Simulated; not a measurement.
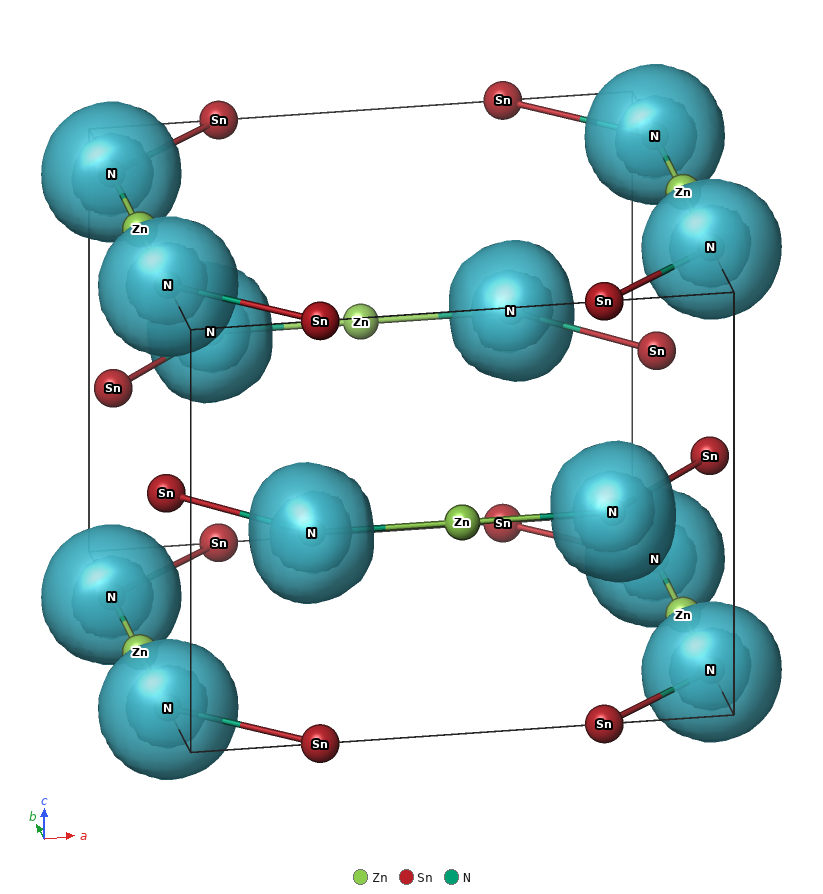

ZnSn2N2. Isosurface of the ELF at 0.75 (cyan), seen at an oblique angle. Only the valence region is drawn (cores and ρ < 0.01 e/Å³ removed). Sticks mark near contacts.

Space group P4₂/mmc; a generated structure, not necessarily the stable one.

The calculation used DFT PBE, scalar-relativistic, plane waves, PAW.

Core electrons are frozen (PAW), and the valence fields are smoothed inside the atomic spheres.

> Where are the electrons localised?

The ELF exceeds this value in four regions wrapped around N (the valence shell of each), counted in one cell of 10 atoms. Any copies at cell faces, edges or corners count once.

Values along some short contacts:
Zn–N (1.87 Å): the ELF peaks at about 0.85 in the valence shell of N, 0.6 Å from its nucleus, and is about 0.45 at the midpoint. Sn–N (2.21 Å): the ELF peaks at about 0.85 in the valence shell of N, 0.7 Å from its nucleus, and is about 0.30 at the midpoint.

Cost: the PBE cell relaxation behind this (10 atoms in its input) took 1.7 min (wall time) on one thread of Intel Xeon 6975P-C (Granite Rapids), with a peak memory of 0.8 GiB. The host was shared with other jobs. The program was a development build.
